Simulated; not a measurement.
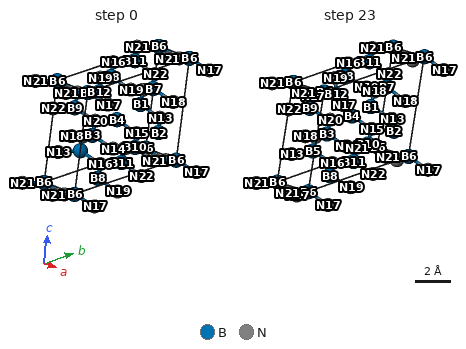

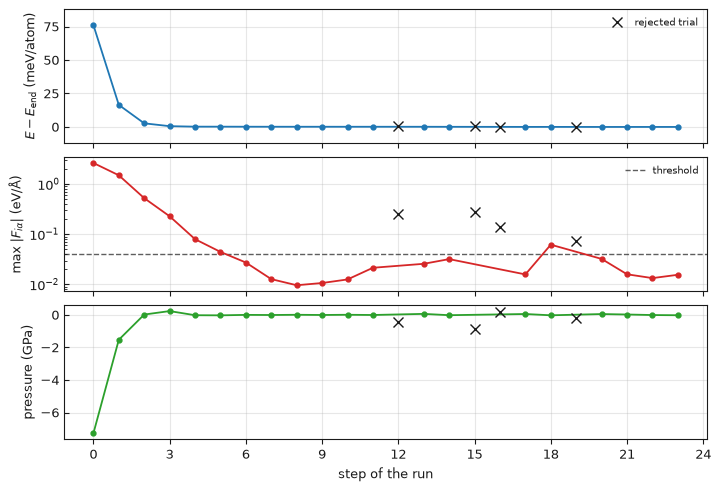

First and last geometry of a relaxation of solid B$_{6}$N$_{5}$ (a generated structure, set up in P1) (coarse preliminary run), with the history of the run. The picture is a ball-and-stick view of the cell of the calculation, seen slightly off an axis.

Case: 2 of 12 N atoms taken out at random.

Method: DFT PBE+D3(BJ), scalar-relativistic, plane waves, PAW.

Input file:
```yaml
crystal:
  lattice:
    - [-3.759170194, 3.6172632057, -3.294871001]
    - [3.759170194, 3.6172632057, -3.294871001]
    - [0.0, -1.4469052822, -6.589742002]
  atoms:
    - { symbol: B, position: [0.1656249743, 0.8327888049, 0.5007863586] }
    - { symbol: B, position: [0.5846106406, 0.919218277, 0.245697268] }
    - { symbol: B, position: [0.8336226931, 0.1590917488, 0.5024056137] }
    - { symbol: B, position: [0.4981770606, 0.5010864045, 0.5021947035] }
    - { symbol: B, position: [0.2457226534, 0.2501310922, 0.2523462483] }
    - { symbol: B, position: [0.0039961973, 0.9981526072, 0.9966434221] }
    - { symbol: B, position: [0.7488127661, 0.7501263356, 0.7536543262] }
    - { symbol: B, position: [0.6686315074, 0.328460473, 0.0043004576] }
    - { symbol: B, position: [0.424184142, 0.0755578137, 0.7533620723] }
    - { symbol: B, position: [0.9156931041, 0.5875394943, 0.2501352445] }
    - { symbol: B, position: [0.3258113681, 0.6641090399, 0.0063006479] }
    - { symbol: B, position: [0.0796091489, 0.4207777746, 0.7525615545] }
    - { symbol: "N", position: [0.3331491421, 0.9941937626, 0.3360853089] }
    - { symbol: "N", position: [0.9986497, 0.3355896254, 0.3320965116] }
    - { symbol: "N", position: [0.6687815465, 0.6648364139, 0.3346109922] }
    - { symbol: "N", position: [0.4135334762, 0.41612452, 0.0855308087] }
    - { symbol: "N", position: [0.1600455342, 0.169651336, 0.8401613408] }
    - { symbol: "N", position: [0.9206831707, 0.9182216137, 0.5861241308] }
    - { symbol: "N", position: [0.8314773017, 0.495198066, 0.8382010262] }
    - { symbol: "N", position: [0.5795499217, 0.2534698986, 0.5847468983] }
    - { symbol: "N", position: [0.0744308479, 0.7508761129, 0.0850198978] }
    - { symbol: "N", position: [0.4962081495, 0.8292450173, 0.8385301245] }
  symmetry: { detect: false }
basis:
  ecutwfc: 420
kpoints:
  mp_grid: { grid: [3, 3, 2], shift: [0.0, 0.0, 0.5] }
hamiltonian:
  xc: pbe
  dispersion: d3bj
scf:
  occupations: { method: gaussian, width: 0.1 }
  lower_state_search: "off"
output:
  forces: true
  stress: true
  eigenvalues: true
relax:
  adjacent_minimum: "off"
  f_tol: 0.04
  max_steps: 50
  cell: { stress_tol: 0.3 }
```

Launched with:
```bash
dft run input.yaml --threads 4 --pin off --max-ram 9216MiB --backend cpu --events-out ev --progress --plain --runs-dir out
```

Q: What do the curves and the structures tell?

A: The run was cut off at its time limit before the program reported convergence, but its last step already meets the force threshold: the largest component is 0.016 eV/Å against 0.04 eV/Å. The pressure is within 0.02 GPa of its target. After 19 accepted moves (23 points after the start) the energy has fallen by 76.1 meV per atom. The largest force component goes from 2.6 to 0.016 eV/Å. The pressure goes from −7.28 to −0.02 GPa. The line search rejected the trial steps at points 12, 15, 16, 19 of the run, counted from 0. The atom that moves furthest relative to the cell is B6 (0.22 Å roughly along [−3 1 0]). Largest moves by element: B 0.22 Å, N 0.19 Å. The volume changes by −6.5 %, with a 6.170 → 6.112 Å (−1.0 %), b 6.170 → 6.110 Å (−1.0 %), c 6.747 → 6.688 Å (−0.9 %), α 66.7° → 64.3°, β 66.7° → 64.2°, γ 75.1° → 73.2°. Among the contacts that change: B4–B12 2.512 → 2.099 Å, B1–B4 2.497 → 2.118 Å, B2–B6 2.513 → 2.135 Å, B1–B12 2.489 → 2.125 Å. Bond angles that change, for instance: N17–B12–N19 117.3° → 104.1°, N13–B2–N15 117.6° → 104.6°, N17–B6–N21 125.1° → 114.1°. The space group stays P1 (No. 1).

Timing: the PBE+D3(BJ) cell relaxation behind this (22 atoms in its input) was stopped at its time limit after 70 s of wall time on 4 threads of Intel Xeon Platinum 8488C (Sapphire Rapids), with a peak memory of 0.68 GiB. The host was shared, so the time is rough. The program was a development build.
